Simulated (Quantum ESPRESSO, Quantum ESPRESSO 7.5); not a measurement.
## H-SiC-H chair, 1 layer against a metal electrode: a series in the charge of the slab

What law, if any, do the results for H-SiC-H chair, 1 layer against a metal electrode follow against the charge of the slab?

Program: Quantum ESPRESSO 7.5. Level of theory: plane-wave DFT, PBE, GBRV ultrasoft pseudopotentials (geometry by pw.x at PBE-D3(BJ), GBRV ultrasoft). Results are calculated unless marked as measured.

## Step 1: The starting structure

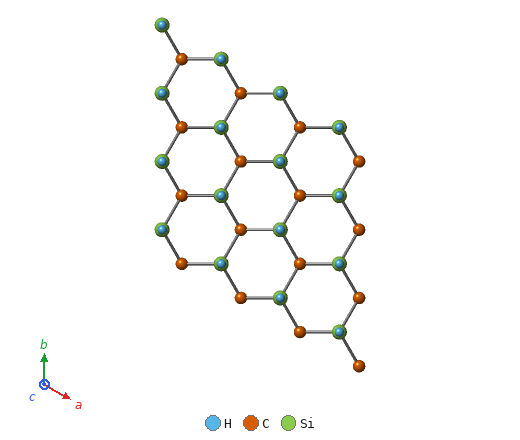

The cell as given, from above (hydrogen blue, carbon orange, silicon green). 4×4×1 cells are drawn.

The cell holds 4 atoms: 2 H, 1 C and 1 Si. Its edges and angles: a = 3.086 Å, b = 3.086 Å, c = 19.113 Å, α = 90.0°, β = 90.0°, γ = 120.0°. Vacuum lies along c.

Set-up: The slab is relaxed neutral under PBE-D3(BJ), then held. ESM with bc3: vacuum below and a metal electrode about 6 Å above the top atoms. Fermi-Dirac smearing of 0.004 Ry and a dense mesh. Charges are set per cell from the starting area.

Members 2, 3, 4.5, 6, 7 and 8 took the same steps and show in the table alone.

This sheet is a model structure: its symmetry is held, and its stability is not tested here.

## Step 2: Variable-cell relaxation of the reference

What the set-up leaves free in this member is relaxed.

Input file ref.relax.in:

```
&control
  prefix = 'ref.relax'
  outdir = './out'
  pseudo_dir = './pseudo'
  nstep = 80
  forc_conv_thr = 0.0004
  calculation = 'vc-relax'
  etot_conv_thr = 1e-06
/
&system
  ibrav = 0
  nat = 4
  ntyp = 3
  ecutwfc = 50
  ecutrho = 250
  vdw_corr = 'grimme-d3'
  dftd3_version = 4
  occupations = 'smearing'
  smearing = 'fd'
  degauss = 0.004
/
&electrons
  conv_thr = 1e-09
  mixing_beta = 0.4
  electron_maxstep = 120
  mixing_mode = 'plain'
/
&ions
/
&cell
  cell_dofree = '2Dxy'
  press_conv_thr = 0.3
/
ATOMIC_SPECIES
  H   1.0080  h_pbe_v1.4.uspp.F.UPF
  C   12.0110  c_pbe_v1.2.uspp.F.UPF
  Si  28.0850  si_pbe_v1.uspp.F.UPF
CELL_PARAMETERS angstrom
  3.08550000000000 0.00000000000000 0.00000000000000
  -1.54275000000000 2.67212138337689 0.00000000000000
  0.00000000000000 0.00000000000000 19.11333333333333
ATOMIC_POSITIONS crystal
  H   0.666666666700 0.333333333300 0.418555981863
  C   0.666666666700 0.333333333300 0.474537844437
  Si  0.333333333300 0.666666666700 0.507150331357
  H   0.333333333300 0.666666666700 0.581444018137
K_POINTS automatic
  12 12 1 0 0 0
```

The run is started by

```
$ OMP_NUM_THREADS=1 mpirun -n 2 pw.x -nk 2 -in ref.relax.in > ref.relax.out
```

What it wrote:

```text
Program PWSCF v.7.5 starts
[citation notice left out]

     Parallel version (MPI & OpenMP), running on       2 processor cores
     Number of MPI processes:                 2
     Threads/MPI process:                     1

     MPI processes distributed on     1 nodes
[...]
Current dimensions of program PWSCF are:
     Max number of different atomic species (ntypx) = 10
     Max number of k-points (npk) =  40000
     Max angular momentum in pseudopotentials (lmaxx) =  4
     Message from routine setup:
     using ibrav=0 with symmetry is DISCOURAGED, use correct ibrav instead

     K-points division:     npool     =       2
     Subspace diagonalization in iterative solution of the eigenvalue problem:
     a serial algorithm will be used

     G-vector sticks info
     --------------------
     sticks:   dense  smooth     PW     G-vecs:    dense   smooth      PW
     Sum         583     475    151                71047    50785    8507

     Using Slab Decomposition

     bravais-lattice index     =            0
     lattice parameter (alat)  =       5.8307  a.u.
     unit-cell volume          =    1063.4443 (a.u.)^3
     number of atoms/cell      =            4
     number of atomic types    =            3
     number of electrons       =        10.00
     number of Kohn-Sham states=            9
     kinetic-energy cutoff     =      50.0000  Ry
     charge density cutoff     =     250.0000  Ry
     scf convergence threshold =      1.0E-09
     mixing beta               =       0.4000
     number of iterations used =            8  plain     mixing
     energy convergence thresh.=      1.0E-06
     force convergence thresh. =      4.0E-04
     press convergence thresh. =      3.0E-01
     Exchange-correlation= SLA  PW   PBE  PBE
                           (   1   4   3   4   0   0   0)
     nstep                     =           80

     celldm(1)=   5.830750  celldm(2)=   0.000000  celldm(3)=   0.000000
     celldm(4)=   0.000000  celldm(5)=   0.000000  celldm(6)=   0.000000

     crystal axes: (cart. coord. in units of alat)
               a(1) = (   1.000000   0.000000   0.000000 )
               a(2) = (  -0.500000   0.866025   0.000000 )
               a(3) = (   0.000000   0.000000   6.194566 )

     reciprocal axes: (cart. coord. in units 2 pi/alat)
               b(1) = (  1.000000  0.577350 -0.000000 )
               b(2) = (  0.000000  1.154701  0.000000 )
               b(3) = (  0.000000 -0.000000  0.161432 )

     PseudoPot. # 1 for H  read from file:
     ./pseudo/h_pbe_v1.4.uspp.F.UPF
     Pseudo is Ultrasoft, Zval =  1.0
     Generated by new atomic code, or converted to UPF format
     Using radial grid of  615 points,  2 beta functions with:
                l(1) =   0
                l(2) =   0
     Q(r) pseudized with  8 coefficients,  rinner =    0.700

     PseudoPot. # 2 for C  read from file:
     ./pseudo/c_pbe_v1.2.uspp.F.UPF
     Pseudo is Ultrasoft + core correction, Zval =  4.0
     Generated by new atomic code, or converted to UPF format
     Using radial grid of  721 points,  4 beta functions with:
                l(1) =   0
                l(2) =   0
                l(3) =   1
                l(4) =   1
     Q(r) pseudized with  8 coefficients,  rinner =    1.100   1.100   1.100

     PseudoPot. # 3 for Si read from file:
     ./pseudo/si_pbe_v1.uspp.F.UPF
     Pseudo is Ultrasoft + core correction, Zval =  4.0
     Generated by new atomic code, or converted to UPF format
     Using radial grid of  899 points,  6 beta functions with:
                l(1) =   0
                l(2) =   0
                l(3) =   1
                l(4) =   1
                l(5) =   2
                l(6) =   2
     Q(r) pseudized with  8 coefficients,  rinner =    0.900   0.900   0.900
                                                       0.900   0.900

     atomic species   valence    mass     pseudopotential
     H                 1.00     1.00800     H ( 1.00)
     C                 4.00    12.01100     C ( 1.00)
     Si                4.00    28.08500     Si( 1.00)

      6 Sym. Ops. (no inversion) found

   Cartesian axes

     site n.     atom                  positions (alat units)
         1        H      tau(   1) = (   0.5000000   0.2886751   2.5927726  )
         2        C      tau(   2) = (   0.5000000   0.2886751   2.9395560  )
         3        Si     tau(   3) = (  -0.0000000   0.5773503   3.1415762  )
         4        H      tau(   4) = (  -0.0000000   0.5773503   3.6017933  )

     --------------------------------------------
     DFT-D3 Dispersion Correction (3-body terms):
     --------------------------------------------
       Reference C6 values for interpolation:

         atom   Coordination number   C6
         H          0.912             6.05
         H          0.000            15.18
         C          0.000            98.23
         C          0.987            86.49
         C          1.998            58.72
         C          2.999            51.56
         C          3.984            36.41
         Si         0.000           635.71
         Si         0.951           540.53
         Si         1.944           466.25
         Si         2.941           443.01
         Si         3.868           299.55

       Values used:

         atom   Coordination number  R0_AB[au]  C6      C8
         H          1.042            2.062      6.15     74.32
         C          3.993            2.750     36.66   1060.41
         Si         5.007            3.583    299.55  21425.64
         H          0.994            2.062      6.19     74.79

         Molecular C6 ( Ry / a.u.^6 ) =       791.94

     number of k points=    19  Fermi-Dirac smearing, width (Ry)=  0.0040
                       cart. coord. in units 2pi/alat
        k(    1) = (   0.0000000   0.0000000   0.0000000), wk =   0.0138889
        k(    2) = (   0.0000000   0.0962250   0.0000000), wk =   0.0833333
        k(    3) = (   0.0000000   0.1924501   0.0000000), wk =   0.0833333
        k(    4) = (   0.0000000   0.2886751   0.0000000), wk =   0.0833333
        k(    5) = (   0.0000000   0.3849002   0.0000000), wk =   0.0833333
        k(    6) = (   0.0000000   0.4811252   0.0000000), wk =   0.0833333
        k(    7) = (   0.0000000  -0.5773503   0.0000000), wk =   0.0416667
        k(    8) = (   0.0833333   0.1443376   0.0000000), wk =   0.0833333
        k(    9) = (   0.0833333   0.2405626   0.0000000), wk =   0.1666667
        k(   10) = (   0.0833333   0.3367877   0.0000000), wk =   0.1666667
[...]
atom    1 type  1   force =     0.00000000    0.00000000   -0.00212439
     atom    2 type  2   force =     0.00000000    0.00000000   -0.00841400
     atom    3 type  3   force =     0.00000000    0.00000000    0.00577967
     atom    4 type  1   force =     0.00000000    0.00000000    0.00475872

     Total force =     0.011461     Total SCF correction =     0.000008

     Computing stress (Cartesian axis) and pressure

     negative rho (up, down):  1.451E-04 0.000E+00
          total   stress  (Ry/bohr**3)                   (kbar)     P=        5.26
   0.00004037  -0.00000000   0.00000000            5.94       -0.00        0.00
   0.00000000   0.00004037   0.00000000            0.00        5.94        0.00
   0.00000000   0.00000000   0.00002649            0.00        0.00        3.90

     Energy error            =      1.5E-03 Ry
     Gradient error          =      8.4E-03 Ry/Bohr
     Cell gradient error     =      5.9E+00 kbar

     number of scf cycles    =   3
     number of bfgs steps    =   2

     enthalpy           old  =     -23.4807138622 Ry
     enthalpy           new  =     -23.4822374421 Ry

     CASE: enthalpy          _new < enthalpy          _old

     new trust radius        =       0.0094667915 bohr
     new conv_thr            =       0.0000000002 Ry

     new unit-cell volume =   1069.75233 a.u.^3 (   158.52094 Ang^3 )
     density =      0.44113 g/cm^3

CELL_PARAMETERS (angstrom)
   3.094637528  -0.000000000   0.000000000
  -1.547318764   2.680034715   0.000000000
   0.000000000   0.000000000  19.113333333

ATOMIC_POSITIONS (crystal)
H                0.6666666667        0.3333333333        0.4175546894
C                0.6666666667        0.3333333333        0.4753917928
Si               0.3333333333        0.6666666667        0.5053610144
H                0.3333333333        0.6666666667        0.5833806792

[...]
NEW-OLD atomic charge density approx. for the potential
     New effective cutoffs (rho, wfc):  249.73   49.99

     negative rho (up, down):  1.434E-04 0.000E+00

     total cpu time spent up to now is       37.4 secs

     per-process dynamical memory:    99.2 Mb

[...]
!    total energy              =     -23.48242653 Ry
[...]
Total force =     0.006802     Total SCF correction =     0.000009
[...]
number of bfgs steps    =   3
[...]
new trust radius        =       0.0133517277 bohr
[...]
!    total energy              =     -23.48256807 Ry
[...]
Total force =     0.005959     Total SCF correction =     0.000012
[...]
number of bfgs steps    =   4
[...]
new trust radius        =       0.0074806868 bohr
[...]
!    total energy              =     -23.48260206 Ry
[...]
Total force =     0.002646     Total SCF correction =     0.000001
[...]
number of bfgs steps    =   5
[...]
new trust radius        =       0.0029617293 bohr
[...]
!    total energy              =     -23.48260966 Ry
[...]
Total force =     0.001577     Total SCF correction =     0.000003
[...]
number of bfgs steps    =   6
[...]
new trust radius        =       0.0031806113 bohr
[...]
!    total energy              =     -23.48261573 Ry
[...]
Total force =     0.001796     Total SCF correction =     0.000004
[...]
number of bfgs steps    =   7
[...]
new trust radius        =       0.0027225309 bohr
[...]
!    total energy              =     -23.48261930 Ry
[...]
Total force =     0.001369     Total SCF correction =     0.000000
[...]
number of bfgs steps    =   8
[...]
new trust radius        =       0.0012963711 bohr
[...]
!    total energy              =     -23.48262022 Ry
[...]
Total force =     0.000437     Total SCF correction =     0.000001
[...]
Self-consistent Calculation

     iteration #  1     ecut=    50.00 Ry     beta= 0.40
     Davidson diagonalization with overlap
     c_bands:  1 eigenvalues not converged
     c_bands:  1 eigenvalues not converged
     c_bands:  1 eigenvalues not converged
     c_bands:  1 eigenvalues not converged
     c_bands:  1 eigenvalues not converged
     ethr =  1.00E-06,  avg # of iterations = 17.3

     negative rho (up, down):  1.184E-04 0.000E+00

     total cpu time spent up to now is      103.6 secs

     total energy              =     -23.39856868 Ry
     estimated scf accuracy    <       0.61126248 Ry

[...]
iteration # 12     ecut=    50.00 Ry     beta= 0.40
[...]
negative rho (up, down):  1.480E-04 0.000E+00

[...]
End of self-consistent calculation

          k = 0.0000 0.0000 0.0000 (  6549 PWs)   bands (ev):

   -16.7294 -10.3379  -5.6880  -3.3013  -3.3013   0.6422   1.8287   2.3473
     2.5636

          k = 0.0000 0.0955 0.0000 (  6499 PWs)   bands (ev):

   -16.6223 -10.2589  -5.6544  -3.8571  -3.4474   0.7694   1.9671   2.4545
     2.9056

          k = 0.0000 0.1910 0.0000 (  6481 PWs)   bands (ev):

   -16.3064 -10.0400  -5.6211  -5.0503  -3.8066   1.1271   2.3672   2.6488
     2.9855

          k = 0.0000 0.2865 0.0000 (  6463 PWs)   bands (ev):

   -15.8019  -9.7595  -6.5689  -5.3915  -4.2276   1.5502   2.2404   2.9859
     3.3185

          k = 0.0000 0.3820 0.0000 (  6448 PWs)   bands (ev):

   -15.1596  -9.6847  -7.5865  -5.3885  -4.5921   1.2822   2.5396   3.4461
     4.1542

          k = 0.0000 0.4775 0.0000 (  6422 PWs)   bands (ev):

   -14.5141 -10.1573  -7.8168  -5.4770  -4.8324   0.9227   2.7980   3.8267
     4.4465

[...]
the Fermi energy is    -1.8672 ev

!    total energy              =     -23.48262492 Ry
     estimated scf accuracy    <          1.4E-11 Ry
     smearing contrib. (-TS)   =      -0.00000000 Ry
     internal energy E=F+TS    =     -23.48262492 Ry

     The total energy is F=E-TS. E is the sum of the following terms:
     one-electron contribution =    -176.03140328 Ry
     hartree contribution      =      89.81993411 Ry
     xc contribution           =      -9.45031342 Ry
     ewald contribution        =      72.20424239 Ry
     DFT-D3 Dispersion         =      -0.02508472 Ry

     convergence has been achieved in  12 iterations

     negative rho (up, down):  1.480E-04 0.000E+00

     Forces acting on atoms (cartesian axes, Ry/au):

     atom    1 type  1   force =     0.00000000    0.00000000    0.00020915
     atom    2 type  2   force =     0.00000000    0.00000000   -0.00030875
     atom    3 type  3   force =     0.00000000    0.00000000    0.00020336
     atom    4 type  1   force =     0.00000000    0.00000000   -0.00010377

     Total force =     0.000437     Total SCF correction =     0.000001

     Computing stress (Cartesian axis) and pressure

     negative rho (up, down):  1.480E-04 0.000E+00
          total   stress  (Ry/bohr**3)                   (kbar)     P=       -0.06
   0.00000000  -0.00000000   0.00000000            0.00       -0.00        0.00
  -0.00000000   0.00000000   0.00000000           -0.00        0.00        0.00
   0.00000000   0.00000000  -0.00000132            0.00        0.00       -0.19

[...]
=------------------------------------------------------------------------------=
   JOB DONE.
=------------------------------------------------------------------------------=
```

Wall time 2 min (2 MPI ranks of Arm Neoverse V2, shared host); peak memory 0.44 GiB; 3.9 min of CPU time.

Relaxation path:

```csv
step,energy less that of the first step (eV),largest force (eV/Å),volume (Å³)
1,0.0000,2.1845,157.59
2,-0.0715,1.2801,157.76
3,-0.0923,0.2163,158.12
4,-0.0948,0.1373,158.52
5,-0.0968,0.1078,159.17
6,-0.0972,0.0549,159.53
7,-0.0973,0.0274,159.68
8,-0.0974,0.0328,159.83
9,-0.0975,0.0209,159.96
10,-0.0975,0.0079,160.00
11,-0.0975,0.0079,160.00
```

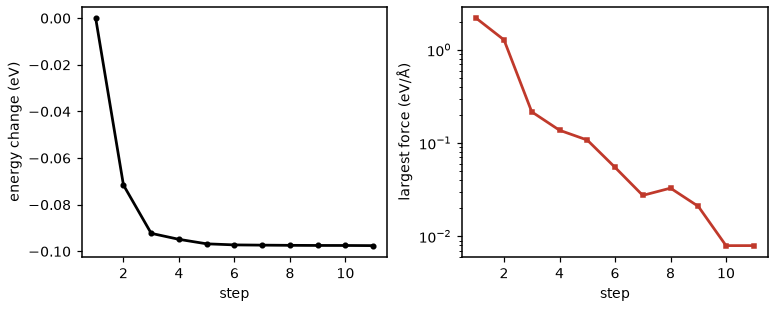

Energy and largest force along the relaxation.

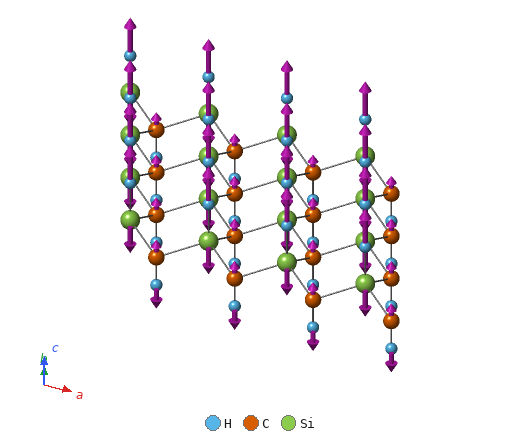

Displacements in the relaxation, exaggerated, measured against the changing cell; the longest in the cell stands for 0.04 Å. 4×4×1 cells are drawn.

```csv
cell as run,before,after,change
a (Å),3.086,3.109,+0.8 %
b (Å),3.086,3.109,+0.8 %
```

The atoms that moved most (Å, along periodic axes as changes of fractional coordinates times the final cell, across vacuum about the mean position):

```csv
atom,dx,dy,dz,length
H4,0.000,0.000,0.044,0.044
Si3,0.000,0.000,-0.034,0.034
H1,0.000,0.000,-0.025,0.025
C2,0.000,0.000,0.015,0.015
```

Final coordinates:

```xyz
4
Lattice="3.1091 0.0000 0.0000 -1.5545 2.6925 0.0000 0.0000 0.0000 19.1133" Properties=species:S:1:pos:R:3
H     1.5545    0.8975    7.9750
C     1.5545    0.8975    9.0850
Si    0.0000    1.7950    9.6596
H     0.0000    1.7950   11.1570
```

 The last row is no step: it is a fresh SCF in the final cell with a new plane-wave basis, -0 meV from the row before.

Numbers from this step:

| Item | Value |
| --- | --- |
| free energy | -319.4974 eV |
| Fermi energy | -1.867 eV |

(Part 1 of 3 ends here.)

[Logs are printed without paths, hosts, clocks, repeated set-up lines and the standing remarks that a program may print on its own settings, such as how far it seeks lower states.]

[Hosts, paths, dates, database ids (printed as entryN), source tags and the programs' standing remarks are cut or masked in the printed files.]

[Maps of the electrostatic potential energy from the unnamed code leave out the sawtooth potential of an applied field or a dipole correction, so their vacuum need not be flat; planar profiles and work functions include it.]
